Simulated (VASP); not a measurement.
System: InGa$_{3}$N.

Input

```
SYSTEM = InGa3N
PREC = Accurate
ENCUT = 520
EDIFF = 1E-7
ISMEAR = 0
SIGMA = 0.1
LREAL = .False.
LASPH = .True.
NELM = 100
ALGO = Fast
ISIF = 2
LWAVE = .False.
LCHARG = .True.
GGA = PE
LELF = .True.
LVHAR = .True.
NBANDS = 36
```

Command:

```sh
cat potpaw_PBE.64/In_d/POTCAR potpaw_PBE.64/Ga_d/POTCAR potpaw_PBE.64/N/POTCAR > POTCAR
mpirun -np 1 vasp_std > vasp.out
```

Below, planes, directions and counts refer to the conventional cell (a = 4.46 Å, b = 4.46 Å, c = 4.46 Å, α = 90.00°, β = 90.00°, γ = 90.00°).

Space group Pm-3m.

Method: VASP 6.6.1, Kohn-Sham DFT of a periodic cell, PBE, VASP PAW PBE potentials, recommended.

### What can the converged valence pseudo-density and electron localisation function tell about the bonding?

Ga–N (2.23 Å): the density is about 0.42 e/Å³ at the midpoint; the ELF peaks at about 0.85 in the valence shell of N, 0.6 Å from its nucleus, and drops to about 0.30 between the two atoms: no localised pair shows between them.
In–Ga (3.15 Å): ρ at the midpoint is about 0.15 e/Å³; the ELF is about 0.35 at the midpoint; no shared electron pair shows on this line.

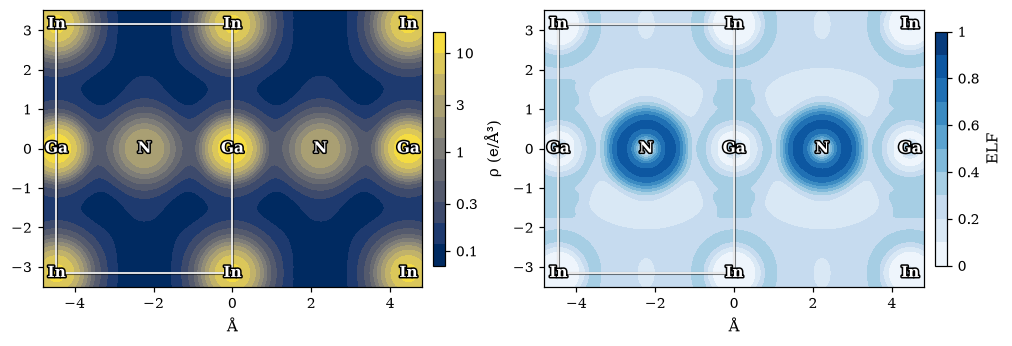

Computed valence pseudo-density and electron localisation function on the (101) plane of the conventional cell, in this order. 

Core electrons are frozen (PAW), and the valence fields are smoothed inside the atomic spheres.

Time and hardware: the PBE single point behind this (5 atoms in its input) took 2.1 min of wall time on one MPI rank of AMD EPYC 9R14 (Zen 4). The host was shared with other jobs.
